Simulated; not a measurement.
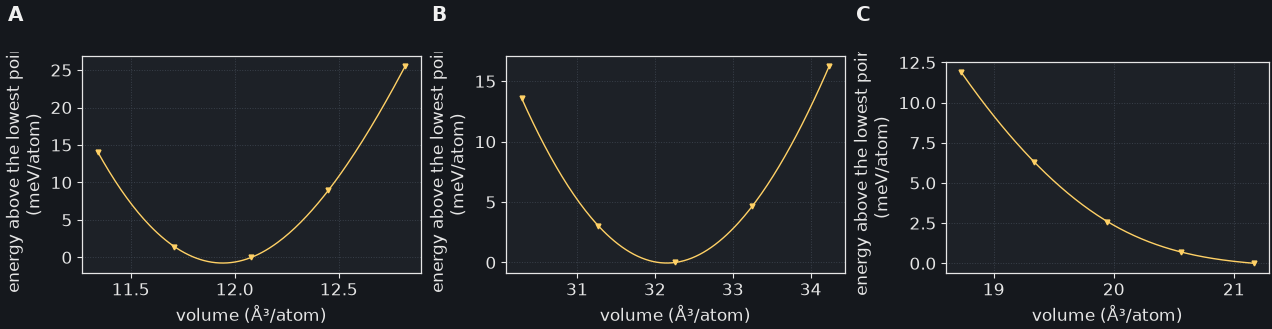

Each panel shows the energy above the lowest point against volume for one of these solids: Li, Im-3m (No. 229); SnTe, Fm-3m (No. 225); ZnO, F-43m (No. 216).

Method: equation of state of a cubic crystal from periodic Kohn-Sham density functional theory without spin; pressure corrected for the finite basis (development build). Level: HSE06.

Q: Match the panels to the solids.

A: A is ZnO (energy above the lowest point from 0.0 meV/atom to 25.5 meV/atom); B is SnTe (energy above the lowest point from 0.0 meV/atom to 16.3 meV/atom); C is Li (energy above the lowest point from 0.0 meV/atom to 11.9 meV/atom).

For Li, limits of the calculation: coarse k-mesh, values are not converged in k.

For SnTe, limits of the calculation: coarse k-mesh, values are not converged in k; pseudopotentials made with PBE, not this functional.

For ZnO, limits of the calculation: cubic model structure, not the ambient form; modest k-mesh, values are not fully converged in k.
